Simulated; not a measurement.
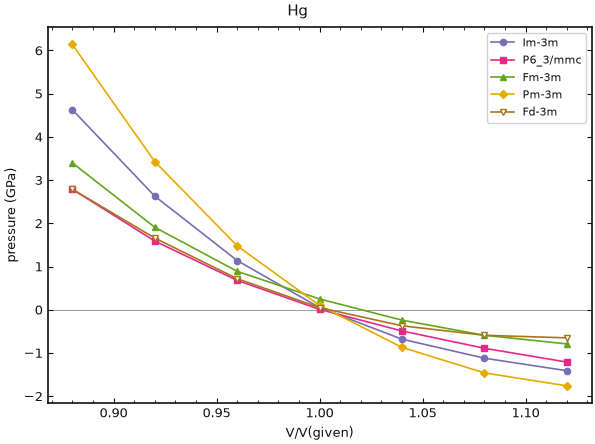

Plotted: pressure against V/V(given), with one curve for each structure, for Hg.

Computed with an electronic-structure code: plane-wave DFT, scalar-relativistic PAW made under PBE with cores redone for the functional, no dispersion; the given relaxed cell is scaled uniformly, energy at zero smearing counts from the unscaled cell, pressure at the given Fermi-Dirac smearing is positive in compression. Level: r2SCAN, no spin polarisation.

- wave cutoff: 500 eV
- smearing width: 0.1 eV

Settings that differ: Im-3m: k mesh 13×13×13; P6_3/mmc: k mesh 12×12×7; Fm-3m: k mesh 13×13×13; Pm-3m: k mesh 12×12×12; Fd-3m: k mesh 9×9×9; V(given) differs: Im-3m 26.65 Å³/atom, P6_3/mmc 27.76 Å³/atom, Fm-3m 26.75 Å³/atom, Pm-3m 27.24 Å³/atom, Fd-3m 38.19 Å³/atom.

> For Im-3m: how does the pressure vary with V/V(given)?

It falls from 4.63 GPa at V/V(given) 0.88 to −1.41 GPa at 1.12, and changes sign near 1.00.

> For P6_3/mmc: read off the course of the pressure.

It falls from 2.79 GPa at V/V(given) 0.88 to −1.21 GPa at 1.12, and changes sign near 1.00.

> For Fm-3m: what does the pressure do across the range?

It falls from 3.40 GPa at V/V(given) 0.88 to −0.79 GPa at 1.12, and changes sign near 1.02.

Limits of the calculation: no dispersion: the cell expands far past the measured one (Im-3m, P6_3/mmc, Fm-3m).

Cost: 35 timed runs behind this (r2SCAN equation of state) took 4.2 to 21 s of wall time each (median 7.7 s), on one thread of Intel Xeon Platinum 8259CL (Skylake/Cascade Lake). Launch command: `dft run input.yaml --threads 1 --pin off --max-ram 3584MiB --backend cpu --events-out ev --progress --plain --runs-dir out`. The hosts were shared with other jobs. The program was a development build.
